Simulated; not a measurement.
System: VO, space group Fm-3m (No. 225) (one of a set of cubic test structures, which need not be the stable phase).

Calculation (development build): equation of state of a cubic crystal from periodic Kohn-Sham density functional theory without spin, third-order Birch-Murnaghan fit to the free energies; pressure corrected for the finite basis. Level: r2SCAN.

```tsv
setting	value
structure type	rock salt
atoms in cell	2
space group number	225
lattice centring	face-centred primitive
k mesh	14×14×14
occupation method	Fermi–Dirac
occupation width	0.1 eV
wave cutoff	700 eV
datasets	hard PAW
density tolerance	1e-09 eV
bands	14
density cutoff ratio	4
search for lower states	default
xc grid level	2
```

Predict the energy above the lowest point and pressure against volume. The volume takes the values 8.4262, 8.7009, 8.9757, 9.2505, 9.5252 Å³/atom.

A third-order Birch–Murnaghan fit gives V0 = 9.02 Å³/atom, B0 = 260 GPa and B′ = 4.4. The energy above the lowest point is 35.7 meV/atom at volume 8.4262 Å³/atom and 20.6 meV/atom at 9.5252 Å³/atom; the lowest computed point is at volume 8.9757 Å³/atom (0.0 meV/atom). The pressure falls from 20.6 GPa at volume 8.4262 Å³/atom to −12.5 GPa at 9.5252 Å³/atom, and changes sign near 9.02 Å³/atom.

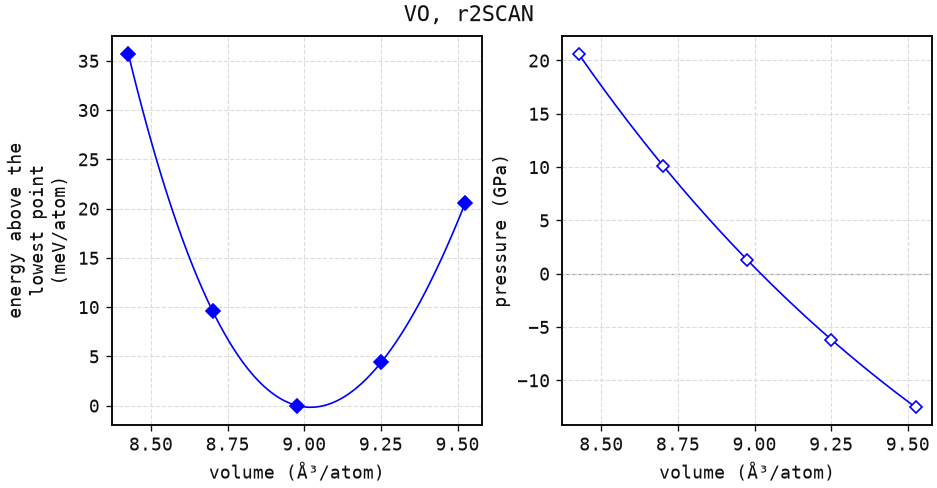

Caveats: no spin polarisation, a magnetic state may lie lower; pseudopotentials made with PBE, not this functional.
